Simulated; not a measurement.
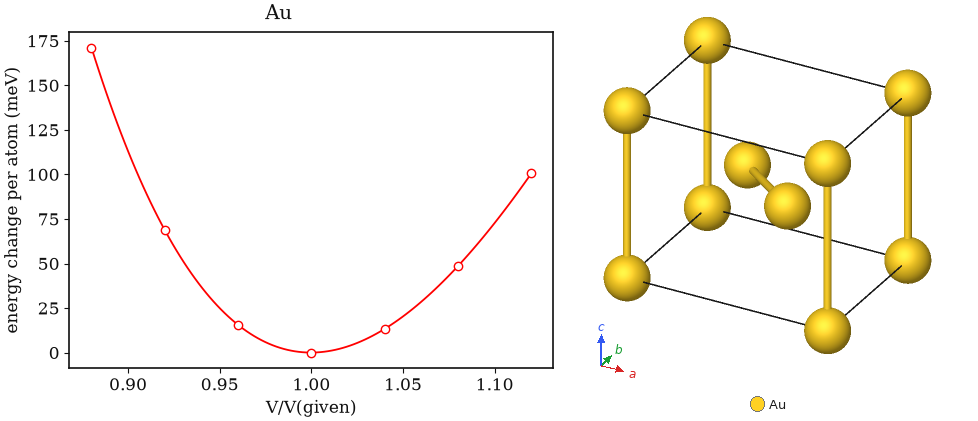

The figure shows the energy change per atom against V/V(given) for Au, space group P6/mmm (No. 191). The conventional cell is drawn beside the plot.

The given structure:
```yaml
crystal:
  lattice:
    - [4.65198, 0.00000, 0.00000]
    - [-2.32599, 4.02874, 0.00000]
    - [0.00000, 0.00000, 2.78011]
  atoms:
    - { symbol: Au, position: [0.00000, 0.00000, 0.00000] }
    - { symbol: Au, position: [0.33333, 0.66667, 0.50000] }
    - { symbol: Au, position: [0.66667, 0.33333, 0.50000] }
```

How it was computed, with an electronic-structure code: plane-wave DFT, scalar-relativistic PAW made under PBE with cores redone for the functional, no dispersion; the given relaxed cell is scaled uniformly, energy at zero smearing counts from the unscaled cell, pressure at the given Fermi-Dirac smearing is positive in compression. Level: PBEsol, no spin polarisation.

| setting | value |
| --- | --- |
| wave cutoff | 420 eV |
| smearing width | 0.1 eV |
| k mesh | 9×9×13 |

V(given) is 17.37 Å³/atom.

From this curve and the settings, what does the calculation give for the pressure at the same points?

The pressure falls from 30.41 GPa at V/V(given) 0.88 to −13.50 GPa at 1.12, and changes sign near 1.00.

| V/V(given) | pressure (GPa) |
| --- | --- |
| 0.88 | 30.41 |
| 0.92 | 17.47 |
| 0.96 | 7.56 |
| 1.00 | −0.04 |
| 1.04 | −5.83 |
| 1.08 | −10.22 |
| 1.12 | −13.50 |

Timing: 7 timed runs behind this (PBEsol equation of state; inputs of 3 atoms) needed 3.5 to 5.3 s of wall time each (median 3.7 s), on 2 threads (processor not recorded). The program was a development build.
